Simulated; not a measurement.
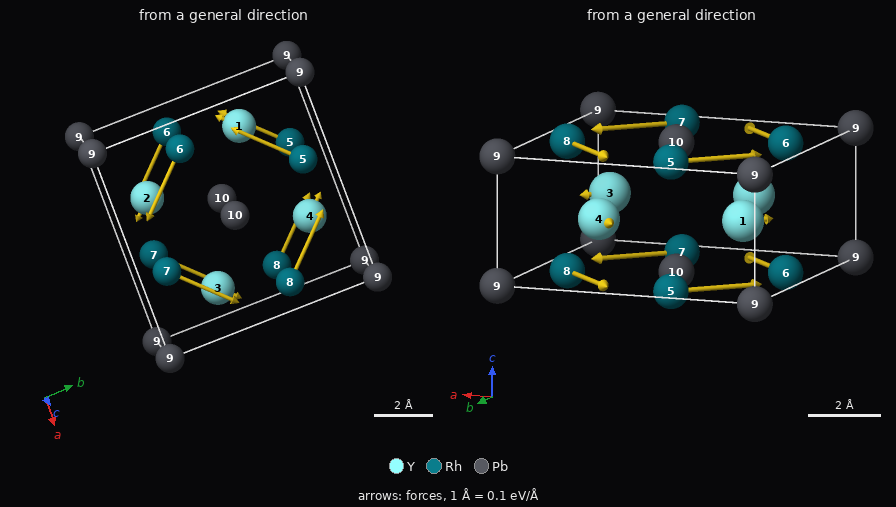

View from two general directions, drawn as a spheres-only model. Thin lines show the simulation cell, with boundary atoms drawn in all their periodic places. The arrows are the computed forces on the atoms.

System: Y$_{2}$Rh$_{2}$Pb. All computed values are from DFT, PAW plane waves, r2SCAN. Settings: E_cut = 500 eV, 5×5×9 k-mesh, Fermi-Dirac smearing of 0.14 eV, no spin polarisation.

Are the atoms in equilibrium?

No. The atoms still feel forces of up to about 0.23 eV/Å, far above a usual threshold of 0.01 to 0.03 eV/Å.

Identify the atom with the maximum force.

All Rh atoms, about 0.23 eV/Å.

Where the cell comes from: a generated cell, made by putting these elements into a known structure type (the compound may or may not exist in this form). No relaxation was applied. A calculation with the program used it as input.

Cost: the run behind this (10 atoms in its input) took 2.4 min of wall time on one thread of Intel Xeon Platinum 8488C (Sapphire Rapids). The host was shared, and the program was a development build.
